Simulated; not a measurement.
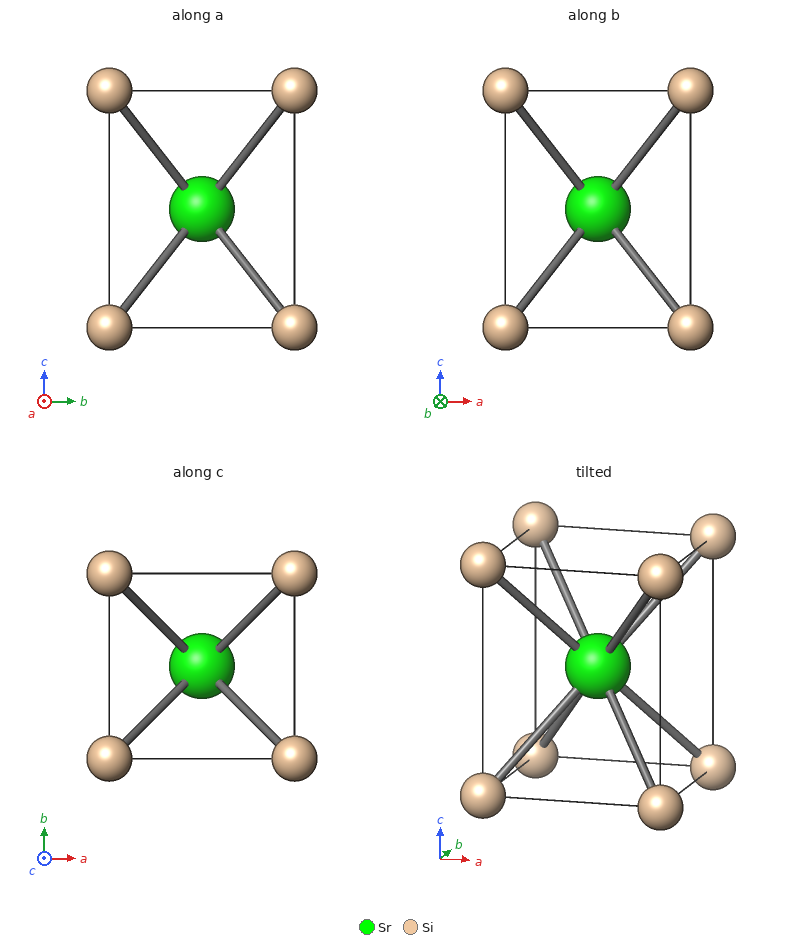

View along the a axis, along the b axis, along the c axis and slightly off an axis, drawn as a ball-and-stick model. One conventional unit cell is framed, with atoms on its boundary repeated.

Lattice parameters: a = 3.462 Å, b = 3.462 Å, c = 4.432 Å, α = 90.00°, β = 90.00°, γ = 90.00°. Put a along x and b in the xy plane.

> From the views, write a POSCAR file.

```
Sr Si
1.0
     3.462    0.000    0.000
     0.000    3.462    0.000
     0.000    0.000    4.432
Sr Si
1 1
Direct
  0.5000 0.5000 0.5000
  0.0000 0.0000 0.0000
```

The model was built from a structure type filled with these elements by a generator (whether the compound takes this form wasn't checked). What is shown is the relaxed result from the program, DFT PBE, scalar-relativistic, plane waves, PAW.

Cost: the PBE cell relaxation behind this (2 atoms in its input) took 51 s of wall time on one thread of Arm Neoverse V2, with a peak memory of 0.48 GiB. The host was shared, and the program was a development build.
